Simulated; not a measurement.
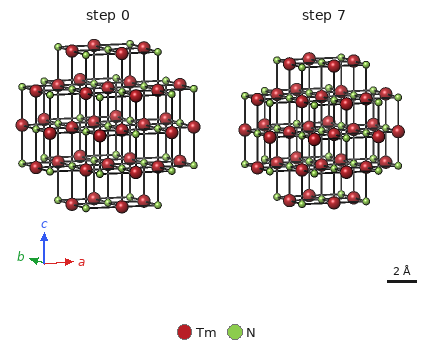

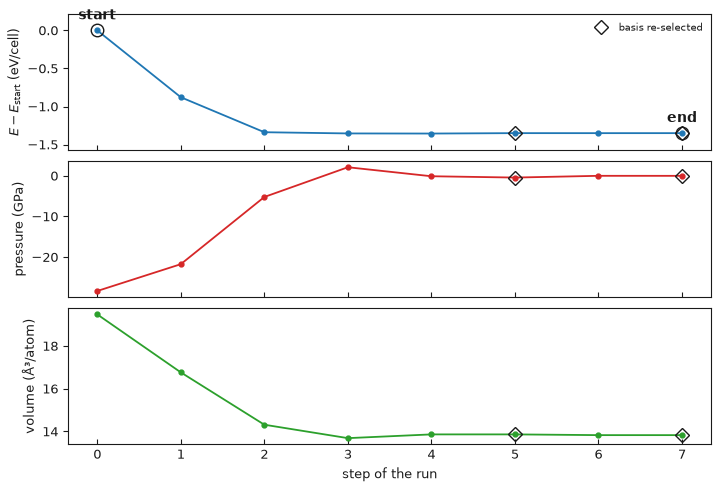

First and last geometry of a relaxation of solid TmN (a generated structure, set up in Fm-3m) (coarse preliminary run), with the history of the run. A ball-and-stick model of the conventional cell (4 times the calculation's cell), seen slightly off an axis. Lengths and directions refer to the drawn axes.

Theory: DFT PBE, scalar-relativistic, plane waves, PAW; 4f electrons in the core of a trivalent norm-conserving potential. (plane-wave cutoff 690 eV; k-point mesh 6 × 6 × 6; occupations gaussian; smearing width 0.1 eV; no spin polarisation; cell and atoms relaxed; force threshold 0.04 eV/Å; at most 70 steps)

**What do the curves and the structures tell?**

It converged. The energy falls by 1.350 eV per cell of the calculation in 5 accepted moves (7 points after the start). All forces vanish by symmetry, so only the cell relaxes. Pressure: −28.34 GPa at the start and −0.01 GPa at the end. At 2 points the geometry stayed and the basis and grid were re-selected for the new cell (energy shift of 5.4 meV per cell of the calculation at most each time). The atoms keep their places relative to the cell (all moves are under 0.005 Å). The volume changes by −29.0 %, with a = b = c 5.381 → 4.801 Å (−10.8 %). Among the contacts that change: Tm–Tm 3.805 → 3.395 Å, N–Tm 2.691 → 2.400 Å. The space group stays Fm-3m (No. 225). The run took 13 s on 1 thread of Intel(R) Xeon(R) Processor @ 2.50GHz (Skylake/Cascade Lake), on a shared host, peak memory 0.33 GiB.

```tsv
step	E − E(0), meV/atom	pressure, GPa	volume, Å³/atom	note
0	0.00	-28.34	19.476	
1	-438.96	-21.74	16.765	
2	-668.94	-5.21	14.317	
3	-676.91	2.11	13.689	
4	-677.61	-0.11	13.864	
5	-674.92	-0.43	13.864	same geometry, new basis
6	-675.05	0.00	13.830	
7	-674.95	-0.01	13.830	same geometry, new basis
```
